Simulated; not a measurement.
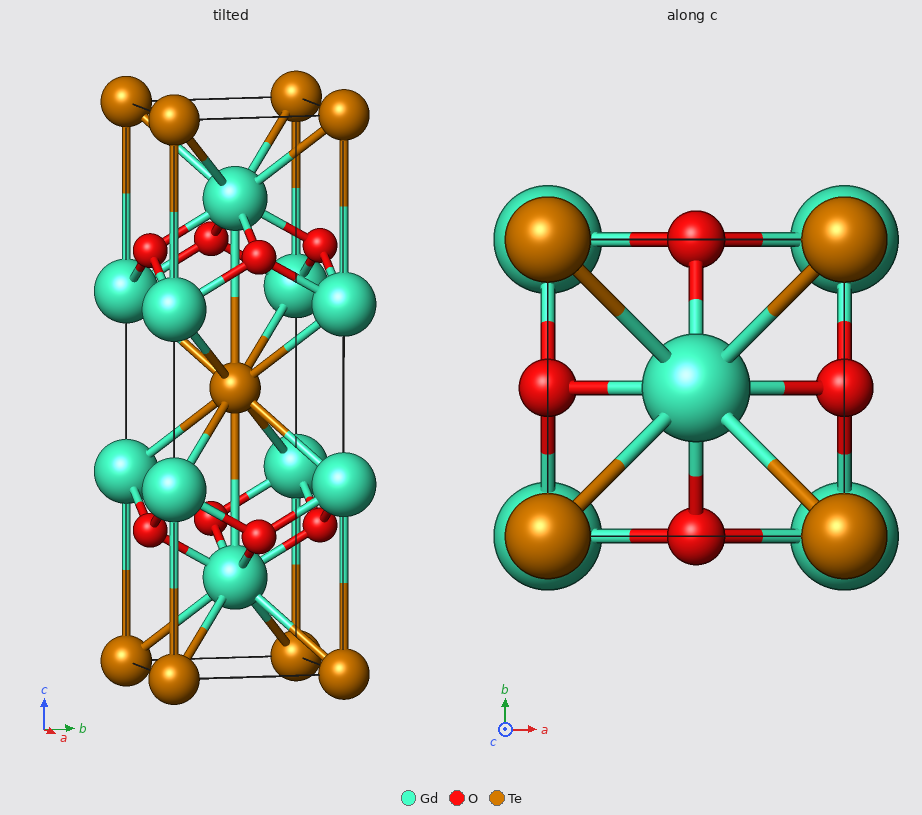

A ball-and-stick picture of a crystal structure, seen slightly off an axis and along the c axis. One conventional unit cell is outlined, and atoms on its boundary appear in each equivalent place. Cell: a = 3.97 Å, b = 3.97 Å, c = 12.65 Å, α = 90.00°, β = 90.00°, γ = 90.00°.

The structure comes from a structure type known for this compound. The cell was then set to another volume. An electronic-structure calculation with the program was run on it.

Question: Notes on the structure:

Answer: It has the composition Gd2TeO2. Space group I4/mmm (No. 139), lattice body-centred tetragonal. Type of structure: ThCr₂Si₂ type. In the cell are 4 Gd, 2 Te, 4 O, which makes 2 formula units.

Calculation details: DFT HSE06, scalar-relativistic, plane waves, PAW; an energy cutoff of 420 eV, k-points about 0.37 Å⁻¹ apart, Gaussian smearing of 0.05 eV, collinear spins.

Question: Which atoms carry magnetic moments in this run, and how do they order?

Answer: The state reached is ferromagnetic. Sizes: Gd 6.9 μB; net moment 14.0 μB in the run's cell of 5 atoms.

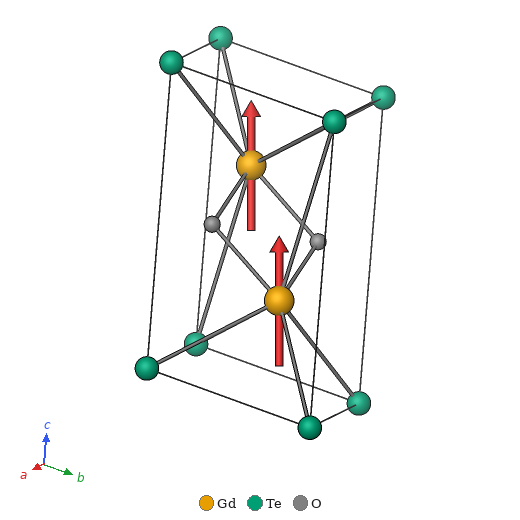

Site moments above 0.25 μB as arrows, small induced ones on non-metal atoms left out (red along the largest or up, blue against, purple across). The run's cell of 5 atoms is drawn in a reduced setting, so axes and origin can differ from the first picture.

Question: What does the calculation say: metal or gapped?

Answer: A semiconductor at this level, with a gap of 1.76 eV on the k-mesh.

Question: Does the calculation find this structure at rest?

Answer: No. The largest force is 0.17 eV/Å, on Gd. The pressure is -0.7 GPa, so the cell would contract.

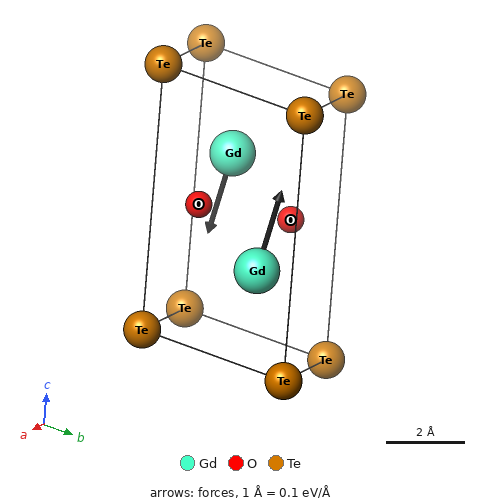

The forces as arrows. The run's cell of 5 atoms is drawn in a reduced setting, so axes and origin can differ from the first picture.

Timing: the HSE06 single point behind this (5 atoms in its input) took 4.9 min (wall time) on 4 threads of Arm Neoverse V1, with a peak memory of 5.4 GiB. Launch command: `dft run input.yaml --threads 4 --pin off --max-ram 8192MiB --backend cpu --events-out ev --progress --plain --runs-dir out`. The host was shared, and the program was a development build.
